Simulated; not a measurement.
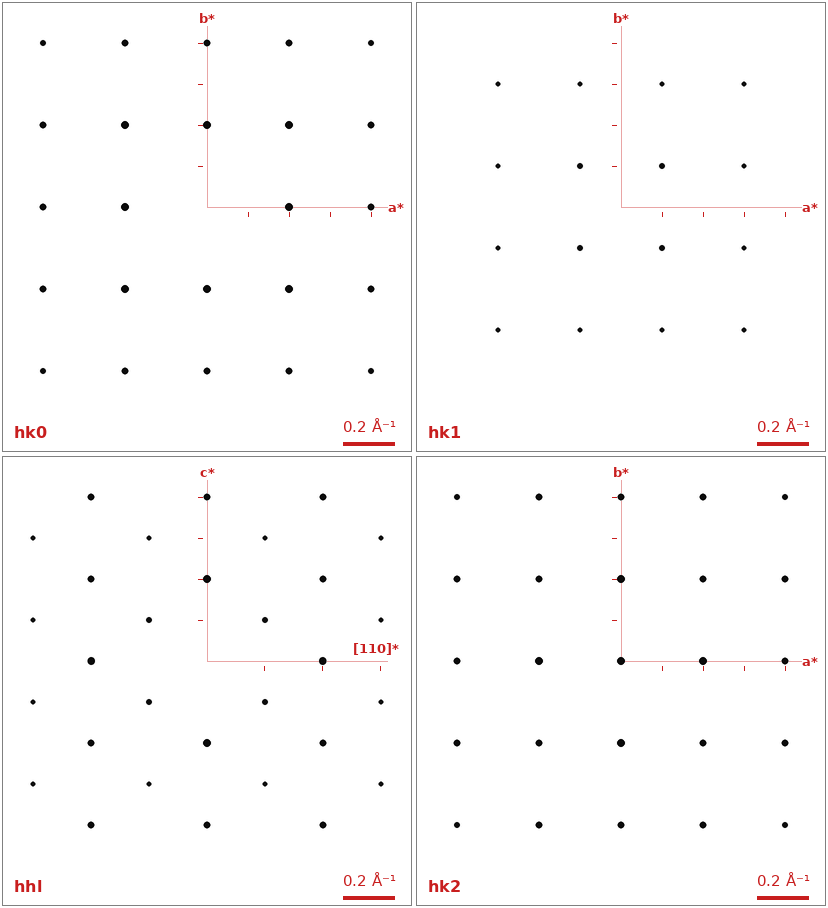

Simulated precession-type sections (X-rays; kinematic intensities, B = 0.5 Å²). The ticks mark integer indices of the conventional cell.

> What cell do the layers give?

a* = 0.163, b* = 0.163, c* = 0.163 Å⁻¹; the cell is cubic with a = 6.13 Å.

> Which reflection conditions do the layers show?

Reflections are present only under these conditions. hkl: h + k = 2n, h + l = 2n; hk0: h = 2n, k = 2n; hhl: h + l = 2n; h00: h = 2n. The lattice is face-centred (F).

> Which space groups fit?

The intensities have Laue symmetry m-3m (the hk0 layer shows 4mm, hk1 shows 4mm). With these conditions the candidates are F432 (No. 209), F-43m (No. 216), Fm-3m (No. 225). Diffraction geometry alone does not choose among them; the structure has Fm-3m. The compound is ThAs. Structure: the input geometry of an electronic-structure calculation (not necessarily at equilibrium).

A run of the PBE single point behind this (2 atoms in its input) took 0.54 s on 4 threads of Arm Neoverse V1, with a peak memory of 0.35 GiB. The host was shared, so the time is rough. The program was a development build.
